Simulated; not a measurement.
# ZnO: Wannier-function calculation

- system: ZnO (4 atoms in the cell)
- method: maximally localised Wannier functions of r2SCAN bands, plane waves, PAW, no spin polarisation

The structure was built on a prototype by a generator. The geometry comes from this level: r2SCAN. It belongs to a series of runs on one base structure; here: metal d.

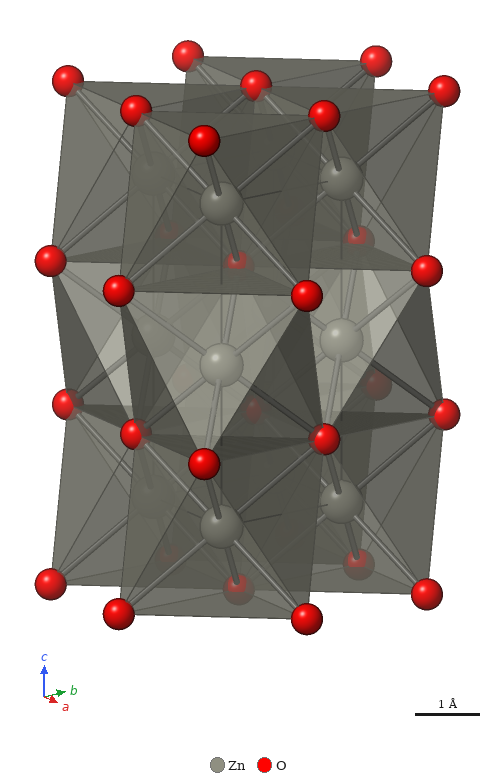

The structure (polyhedral view of the cell of the calculation, seen slightly off an axis; polyhedra are completed across the faces of the cell). An atom can appear more than once, as a periodic image.

Results in brief:

- outcome: converged
- space group (tolerance 0.01 Å): P6₃/mmc (194)
- electrons treated: 36
- free energy: −7789.0676 eV
- total spread of the Wannier functions: 8.755 Å²
- Fermi energy: 9.591 eV
- gap on the k-point mesh: 1.36 eV
- hardware: 4 threads of Arm Neoverse V1, 24 GiB of memory available, shared host
- wall time: 4.6 s (CPU time 15 s)
- peak memory: 0.41 GiB

The input:
```yaml
crystal:
  lattice:
    - [2.9768605347, 0.0, 0.0]
    - [-1.4884302673, 2.5780368465, 0.0]
    - [0.0, 0.0, 5.1256341746]
  atoms:
    - { symbol: Zn, position: [0.0, 0.0, 0.0] }
    - { symbol: Zn, position: [0.0, 0.0, 0.5] }
    - { symbol: O, position: [0.3333333333, 0.6666666667, 0.25] }
    - { symbol: O, position: [0.6666666667, 0.3333333333, 0.75] }
kpoints:
  mp_grid: { grid: [9, 9, 4] }
  band_path:
    path:
      - [[0.0, 0.0, 0.0], [0.5, 3.408564767764e-17, -5.370566265805e-19], [0.3333333333333, 0.3333333333333, -1.074113253161e-18], [0.0, 0.0, 0.0], [1.381672202171e-52, 3.446654093567e-35, 0.5], [0.5, 3.394956527118e-17, 0.5], [0.3333333333333, 0.3333333333333, 0.5], [1.381672202171e-52, 3.446654093567e-35, 0.5]]
      - [[0.5, 3.394956527118e-17, 0.5], [0.5, 3.408564767764e-17, -5.370566265805e-19]]
      - [[0.3333333333333, 0.3333333333333, 0.5], [0.3333333333333, 0.3333333333333, -1.074113253161e-18]]
    npoints: 10
hamiltonian:
  xc: r2scan
scf:
  occupations: { method: fixed }
  n_extra_bands: 6
output:
  forces: false
  stress: false
  eigenvalues: true
  wannier:
    kmesh: [6, 6, 4]
    projections: [{ species: Zn, l: d, shell: 3 }]
    minimise: true
    write_hr: true
    conv_tol: 1.0e-08
    max_iter: 3000
```

File wannier.win:
```
! dft wannier90 interface
! projections by site (counted from 0) and shell: 0 3D, 1 3D
! states of the run's bands (counted from 1): combinations of 3-18
! their least projectability: 0.8047
num_bands = 10
num_wann  = 10
num_iter  = 2000
conv_tol = 1e-8
conv_window = 5
guiding_centres = true
write_hr = true

begin unit_cell_cart
Ang
       2.9768605346575487  -2.8867625438797416e-11                      0.0
      -1.4884302673037746       2.5780368465511976                      0.0
                      0.0                      0.0             5.1256341746
end unit_cell_cart

begin atoms_frac
Zn                       0.0                      0.0                      0.0
Zn                       0.0                      0.0                      0.5
O         0.3333333333333333       0.6666666666666666                     0.25
O         0.6666666666666666       0.3333333333333333                     0.75
end atoms_frac

mp_grid = 6 6 4
```

Launch command:
```bash
dft run input.yaml --threads 4 --pin off --max-ram 3686MiB --backend cpu --events-out ev --progress --plain --runs-dir out
```

What the program printed:
```
scf.n_extra_bands = 6 over 18 filled bands (N_el = 36.0): the run solves 24 bands
Engine: dft, aarch64-unknown-linux-gnu
Pseudopotentials: kind: paw
Pseudopotential: Zn, paw, valence charge 12, recommended cutoff 500 eV (meta_gga), Zn.paw
Pseudopotential: O, paw, valence charge 6, recommended cutoff 500 eV (meta_gga), O.paw
Functional definition: r2SCAN
  parameter k0 = 0.174
  parameter k1 = 0.065
  parameter a1 = 4.9479
  exchange = r2scan_x(k0 = k0, k1 = k1, a1 = a1)
  correlation = r2scan_c
Crystal: 4 atoms, lattice volume = 39.336 Å³
Basis set: ecut = 500 eV, 1015 PW (Γ), exchange–correlation on 96×96×160 points (64 copies of the dense FFT grid, shifted against one another)
Bands: 24, of which v1, the nominal top of the filled ones, is band 18 counted from 1 (17 counted from 0)
Symmetry: 24 space group operations
Space group: P63/mmc (ITA 194), of the structure as read, at distance tolerance 3.4e-5 Å
k-points: 36 of 324
Non-local potential: Zn, projectors of the file, l = 0: 2, l = 1: 2, l = 2: 3, l = 3: 1
Non-local potential: O, projectors of the file, l = 0: 2, l = 1: 2, l = 2: 1
PAW form: soft (Blöchl's): semilocal exchange-correlation on the pseudo side does not see the compensation charge
PAW frozen core: Zn, regenerated for the run's functional (the file was generated under x = pbe(κ = 0.804, μ = 0.2195149727645171), c = pbe(β = 0.06672455060314922))
PAW frozen core: O, regenerated for the run's functional (the file was generated under x = pbe(κ = 0.804, μ = 0.2195149727645171), c = pbe(β = 0.06672455060314922))
PAW one-centre angular grid: Zn, 590 points (default); XC on 261 of its mesh's 2673 points in the sphere
PAW one-centre angular grid: O, 302 points (default); XC on 160 Gauss nodes
Initial density: superposition of atomic densities (neutral atoms: chi_scale 0, normalization atom), corrected by the library's trained network
Initial wavefunctions: pseudopotential atomic-orbital guess
Functional: x = r2scan, c = r2scan; τ floored in thin density (d = 2e-4 eV/Å³)
SCF iter   1: F=—  HF=-7789.046174 eV  |F-HF|=—  |Δ(HF+E_count)|=         —  Δρ=2.33e-2  dr2=1.04e-1  dr2_τ=9.17e-2  ethr=1.77e-3  ⟨swp⟩=5.0  Hψ=3410  notcnv=0  defer=144
preconditioner: auto → none  [insulator: Δε(μ)=1.424 eV  Ē_g=15.912 eV  n_scr=10 (ndim 8)  ℏωp=35.5 eV  f_vac=0.000  ε∞_Penn≈6.0]
SCF iter   2: F=—  HF=-7789.070861 eV  |F-HF|=—  |Δ(HF+E_count)|=   2.47e-2  Δρ=4.38e-3  dr2=5.30e-3  dr2_τ=8.59e-4  ethr=2.88e-4  ⟨swp⟩=2.1  Hψ=1803  notcnv=0  defer=144
SCF iter   3: F=—  HF=-7789.067874 eV  |F-HF|=—  |Δ(HF+E_count)|=   2.99e-3  Δρ=4.77e-3  dr2=3.35e-3  dr2_τ=2.57e-4  ethr=1.47e-5  ⟨swp⟩=2.2  Hψ=1458  notcnv=0  defer=144
SCF iter   4: F=—  HF=-7789.068012 eV  |F-HF|=—  |Δ(HF+E_count)|=   1.38e-4  Δρ=2.25e-3  dr2=1.73e-3  dr2_τ=1.62e-4  ethr=9.31e-6  ⟨swp⟩=2.7  Hψ=1506  notcnv=0  defer=144
SCF iter   5: F=—  HF=-7789.067617 eV  |F-HF|=—  |Δ(HF+E_count)|=   3.94e-4  Δρ=1.50e-4  dr2=3.99e-6  dr2_τ=1.23e-6  ethr=4.80e-6  ⟨swp⟩=2.2  Hψ=1315  notcnv=0  defer=144
SCF iter   6: F=—  HF=-7789.067619 eV  |F-HF|=—  |Δ(HF+E_count)|=   1.90e-6  Δρ=4.77e-5  dr2=3.96e-7  dr2_τ=2.92e-8  ethr=1.11e-8  ⟨swp⟩=2.4  Hψ=1397  notcnv=0  defer=62
SCF iter   7: F=-7789.067619 eV  HF=-7789.067619 eV  |F-HF|=4.27e-10  |Δ(HF+E_count)|=   2.95e-8  Δρ=1.83e-6  dr2=6.62e-10  dr2_τ=2.01e-10  ethr=2.78e-10  ⟨swp⟩=7.6  Hψ=3361  notcnv=0
SCF 1 converged in 7 iterations: F = -7789.067619 eV  dr2 = 6.62e-10
  greatest PAW one-centre occupation: 0.993 electrons in one spin orbital (limit 2), on the Zn atom at site 1 (counted from 0), in its partial waves of l = 2
```

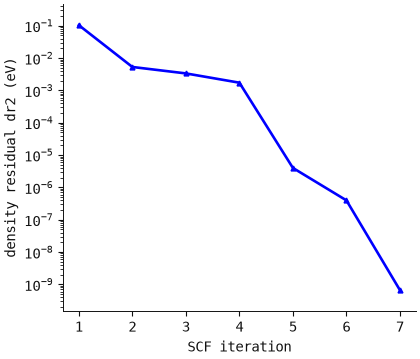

Convergence of the self-consistent field: density residual dr2 against the SCF iteration. The residual falls at every step.

```
NSCF: frozen V_eff on 93 k-points
NSCF: frozen V_eff on 25 k-points
the Wannier pass solved 25 of the 144 points of its mesh, and has the states at the others by symmetry: states obtained by the crystal's operations at points that were solved too leave a residual of 4.52e-13 eV (read by the count's bands and the next), within 5.56e-6 eV
SCF converged after 7 iterations
Free energy (F): -7789.067619 eV
Harris-Foulkes:  -7789.067619 eV  (|F-HF|=4.27e-10)
Internal energy: -7789.067619 eV  (E = F + TS)
E sigma→0 (E₀):  -7789.067619 eV
Fermi energy:    9.590657 eV
--- Per-component energies (eV) ---
  E_band       = 136.594327
  E_kinetic    = 614.216723
  E_local      = -3480.074262  (includes V_loc(G=0)·N_el)
  E_nonlocal   = 1346.152631
  E_hartree    = 1435.027435
  E_xc         = -393.135937
  E_vxc        = -315.873096  (∫ρ·V_xc dr)
  E_paw        = -4033.054765  (= ΣΔE_a)
  E_vpaw       = -916.706947  (= ΣTr[D̂ρ^β])
  E_aug_tail   = 0.001953  (compensation charges beyond the density's cutoff)
  E_vtau       = 18.822892  (kinetic-family band-sum trace: ∫τ·v_τ [+ j·A + Jᵃ·Aᵃ] dr)
  E_ewald      = -3277.772278
  E_core_change = -0.429119  (= ΣΔE_core)
  E_smearing   = -0.000000  (= −TS)
  E_closure    = 0.000000  (closes the sum)
  Σ components = -7789.067619   (vs F -7789.067619, Δ=0.00e0)
--- Band table (eV; the first three rows and the last of 36) ---
  k-point 0: bands = ["-9.8974", "-8.7363", "2.1345", "3.6170", "3.6170", "3.8625", "4.5276", "4.5276", "4.5839", "4.5839", "5.0135", "5.0135", "6.0075", "7.9113", "8.3185", "8.3185", "9.5907", "9.5907", "10.9472", "15.9828", "19.1281", "24.5824", "24.5824", "26.7575"]
  k-point 1: bands = ["-9.7489", "-8.9327", "2.5876", "3.7456", "3.7456", "3.8890", "4.4455", "4.4455", "4.5761", "4.5761", "4.8879", "4.8879", "5.8641", "6.8468", "8.5586", "8.5586", "9.4426", "9.4426", "12.1832", "15.4786", "19.7057", "24.1861", "24.8308", "24.8308"]
  k-point 2: bands = ["-9.3642", "-9.3642", "3.5310", "3.5310", "4.0821", "4.0821", "4.0821", "4.0821", "4.7054", "4.7054", "4.7054", "4.7054", "5.8264", "5.8264", "9.0432", "9.0432", "9.0432", "9.0432", "14.0602", "14.0602", "21.4613", "21.4613", "25.6504", "25.6504"]
  k-point 35: bands = ["-8.4212", "-8.4212", "3.3196", "3.3196", "3.7778", "3.7778", "3.8787", "3.8787", "4.6958", "4.6958", "5.1315", "5.1315", "5.6282", "5.6282", "6.2613", "6.2613", "9.2489", "9.2489", "17.7602", "17.7602", "18.2130", "18.2130", "21.3631", "21.3631"]
Wannier search: line search 1 of at most 3000: gauge-dependent spread (as the search counts it) 0.3301862 Å², largest recent change 1.7e-2 Å² and fall left 5.1e-6 Å² against conv_tol 1.0e-8 Å², 0 stops escaped
```

File wannier.spreads.toml:
```
omega_i_ang2 = 8.431020408943958
omega_d_ang2 = 0.00000000003033731842320757
omega_od_ang2 = 0.3243496986615532
omega_total_ang2 = 8.755370107635848
least_projectability = 0.8046843664201195
b_vectors_match_mmn = true
n_iter = 72
converged = true
rejected_fitted_steps = 2

[[wannier]]
r = [0.00000000000041944183933652547, -0.000000000003147463743082973, 2.5628170873020295]
spread = 0.6153556800704552

[[wannier]]
r = [0.0000000000051379520429359, -0.0000000000004259696299848489, 0.000000000000718426865715001]
spread = 0.6154216433643219

[[wannier]]
r = [-0.000000000001176085795989802, 0.000000000008805505082202545, 0.0000000000023003487779928074]
spread = 0.6154796915515456

[[wannier]]
r = [-0.0000000000006154400858578849, 0.0000000000036299398029513752, 2.562817087299271]
spread = 0.6155410910505132

[[wannier]]
r = [-0.000000000000809850339520954, -0.000000000003273743277757547, -0.00000000000036475158417604564]
spread = 0.8806738900024769

[[wannier]]
r = [0.0000000000033006606773489007, 0.000000000002857206025736722, 2.5628170872961347]
spread = 0.8806762450434578

[[wannier]]
r = [0.0000000000017101846700463669, -0.000000000003263532206689424, 0.0000000000056635414127308455]
spread = 1.1329903970485253

[[wannier]]
r = [0.00000000000639311309158792, -0.0000000000015778010943035428, 2.5628170872979106]
spread = 1.1329988350927138

[[wannier]]
r = [0.000000000004678059726893116, 0.000000000006364781784571885, 2.562817087303167]
spread = 1.1331131805553625

[[wannier]]
r = [0.000000000008501881025161164, 0.000000000008633689429515897, -0.000000000008431273625696959]
spread = 1.1331194538563922

[[curvature_check]]
after_line_search = 15
omega_tilde_before_ang2 = 0.3243508909058708
krylov_steps = 70
lowest_ritz_value_ang2 = -7.326368564033166e-6
residual_ang2 = 4.576020541716021e-16
settled = true
first_negative_step = 12
curvature_along_ang2 = -7.107270962429795e-6
angle_rad = 0.11181421377848219
omega_tilde_after_ang2 = 0.32435079104073183
outcome = "escaped"

[[curvature_check]]
after_line_search = 21
omega_tilde_before_ang2 = 0.32435076050190204
krylov_steps = 72
lowest_ritz_value_ang2 = -4.158804542164384e-6
residual_ang2 = 2.7246422161701943e-16
settled = true
first_negative_step = 13
curvature_along_ang2 = -3.6230207695375895e-6
angle_rad = 0.1186855459719606
omega_tilde_after_ang2 = 0.3243505856545524
outcome = "escaped"

[[curvature_check]]
after_line_search = 52
omega_tilde_before_ang2 = 0.32434986441357155
krylov_steps = 70
lowest_ritz_value_ang2 = -3.1487007642209204e-6
residual_ang2 = 1.3231409413553417e-14
settled = true
first_negative_step = 25
curvature_along_ang2 = -2.7783220089208836e-6
angle_rad = 0.07842788071408946
omega_tilde_after_ang2 = 0.3243498325213771
outcome = "escaped"

[[curvature_check]]
after_line_search = 57
omega_tilde_before_ang2 = 0.3243498207186887
krylov_steps = 70
lowest_ritz_value_ang2 = -1.9541821446163976e-6
residual_ang2 = 4.712161459424886e-16
settled = true
first_negative_step = 27
curvature_along_ang2 = -1.9366870263887273e-6
angle_rad = 0.0651637724548484
omega_tilde_after_ang2 = 0.3243498026337355
outcome = "escaped"

[[curvature_check]]
after_line_search = 62
omega_tilde_before_ang2 = 0.3243497969322601
krylov_steps = 73
lowest_ritz_value_ang2 = -1.1817151488650542e-6
residual_ang2 = 4.169378095927186e-17
settled = true
first_negative_step = 42
curvature_along_ang2 = -1.1817151488650552e-6
angle_rad = 0.07185067270030261
omega_tilde_after_ang2 = 0.3243497600397073
outcome = "escaped"

[[curvature_check]]
after_line_search = 67
omega_tilde_before_ang2 = 0.32434975090403545
krylov_steps = 70
lowest_ritz_value_ang2 = -6.717648565484686e-7
residual_ang2 = 6.605926340431722e-16
settled = true
first_negative_step = 51
curvature_along_ang2 = -6.717648565484694e-7
angle_rad = 0.08627248475041002
omega_tilde_after_ang2 = 0.32434971803614326
outcome = "escaped"

[[curvature_check]]
after_line_search = 72
omega_tilde_before_ang2 = 0.32434969869189056
krylov_steps = 70
lowest_ritz_value_ang2 = 2.8160068852898816e-7
residual_ang2 = 4.963186531727345e-16
settled = true
outcome = "no-negative-curvature"
```

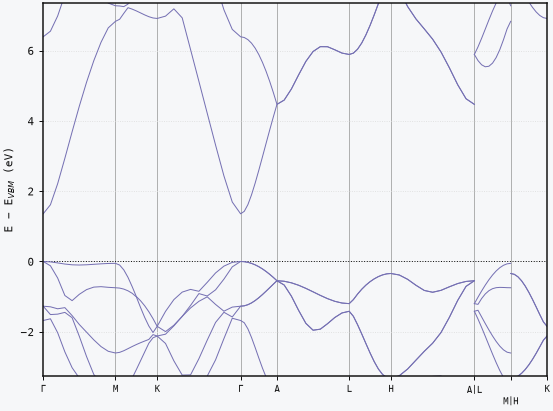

Band structure along Γ–M–K–Γ–A–L–H–A|L–M|H–K, with energies from the valence-band top. There is a gap of 1.36 eV on this path, direct, at Γ.
